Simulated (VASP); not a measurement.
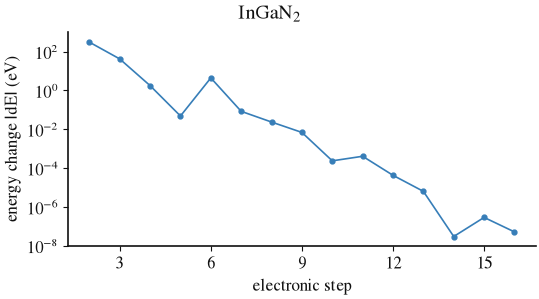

Plot: Electronic steps of a calculation: energy change |dE|. The run: InGaN₂ (P3m1, 4 atoms in the cell), by DFT, PBE, plane waves, PAW (VASP); cutoff 520 eV, 12×12×6 k-mesh, Fermi–Dirac smearing of 0.02 eV.

Converged, in 16 steps. The energy change falls unevenly and jumps up by a factor of two or more twice on the way down, most sharply at step 6 (by a factor of about 90). The jump at step 6 comes where the charge density, held fixed for the first 5 steps, starts to be updated. The energy change starts near 300 and ends near 5 × 10⁻⁸ eV.

Run time: the PBE single point behind this (4 atoms in its input) took 68 s of wall time on one MPI rank of Intel Xeon 6975P-C. Launch command: `mpirun -np 1 vasp_std`. The host was shared with other jobs, which can slow a run.
